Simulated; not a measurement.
Si15TeC16 (defect cell, 32 atoms in the cell), run with an electronic-structure code.

```
accuracy: high
crystal:
  lattice:
    - [6.156136, 0.000000, 0.000000]
    - [0.000000, 5.331370, 0.000000]
    - [0.000000, 0.000000, 10.075947]
  atoms:
    - { symbol: Si, position: [0.002102, 0.994008, 0.503008] }
    - { symbol: Si, position: [0.500377, 0.006829, 0.501082] }
    - { symbol: Si, position: [0.746481, 0.500845, 0.501259] }
    - { symbol: Si, position: [0.001450, 0.342700, 0.250598] }
    - { symbol: Si, position: [0.496761, 0.335646, 0.253204] }
    - { symbol: Si, position: [0.245328, 0.834192, 0.251490] }
    - { symbol: Si, position: [0.752943, 0.837637, 0.253556] }
    - { symbol: Si, position: [0.251820, 0.166787, 0.753417] }
    - { symbol: Si, position: [0.007385, 0.661304, 0.752040] }
    - { symbol: Si, position: [0.744617, 0.164779, 0.744950] }
    - { symbol: Si, position: [0.499238, 0.671135, 0.749638] }
    - { symbol: Si, position: [0.006224, 0.994976, 0.000384] }
    - { symbol: Si, position: [0.502591, 0.000597, 0.001242] }
    - { symbol: Si, position: [0.252925, 0.500247, 0.998602] }
    - { symbol: Si, position: [0.749858, 0.504086, 0.998611] }
    - { symbol: Te, position: [0.250739, 0.495156, 0.496099] }
    - { symbol: C, position: [0.003817, 0.000224, 0.186838] }
    - { symbol: C, position: [0.506224, 0.003999, 0.188297] }
    - { symbol: C, position: [0.248358, 0.505522, 0.186147] }
    - { symbol: C, position: [0.750149, 0.497663, 0.188466] }
    - { symbol: C, position: [0.004106, 0.004721, 0.685981] }
    - { symbol: C, position: [0.498207, 0.996877, 0.685002] }
    - { symbol: C, position: [0.248078, 0.498121, 0.686746] }
    - { symbol: C, position: [0.750413, 0.499714, 0.685089] }
    - { symbol: C, position: [0.003886, 0.340850, 0.437036] }
    - { symbol: C, position: [0.499082, 0.336095, 0.439512] }
    - { symbol: C, position: [0.247286, 0.832039, 0.437715] }
    - { symbol: C, position: [0.752831, 0.833546, 0.439728] }
    - { symbol: C, position: [0.251146, 0.164295, 0.935564] }
    - { symbol: C, position: [0.999372, 0.666101, 0.936237] }
    - { symbol: C, position: [0.743089, 0.166504, 0.937215] }
    - { symbol: C, position: [0.498903, 0.666074, 0.937218] }
kpoints:
  mp_grid: { grid: [2, 2, 2], shift: [0.5, 0.5, 0.5] }
hamiltonian:
  xc: pbesol
total_charge: 1
scf:
  occupations: { method: fermi_dirac, width: 0.01 }
  max_iter: 6
output:
  forces: true
  eigenvalues: true
  stress: true
```

Run as:
```bash
dft run in.yaml --threads 8 --pin off --max-ram 13300MiB --runs-dir r --events-out ev --progress --plain
```

Will this run converge, and how?

Answer. It did not converge: it stopped after 6 iterations. The residual is still falling at the last step (down to 2.6 × 10⁻⁶). From the first spectrum the program read the system as an insulator and chose the Resta preconditioner.

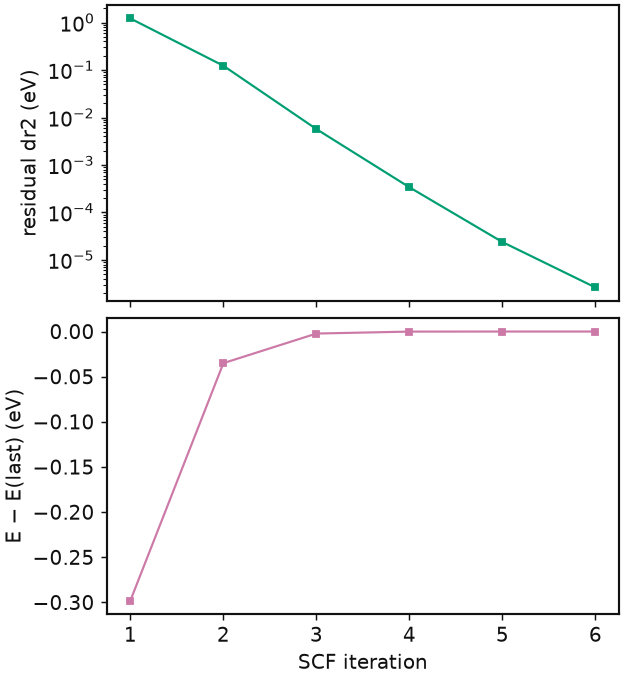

SCF iterations of a calculation: density residual dr2, Harris–Foulkes energy less its last value. The starting density is a sum of atomic densities corrected by a trained network.

Cost: a run of the PBEsol single point behind this (32 atoms in its input) lasted 7.1 s of wall time on 8 threads of Intel Xeon Platinum 8259CL. The host was shared with other jobs. The program was a development build.
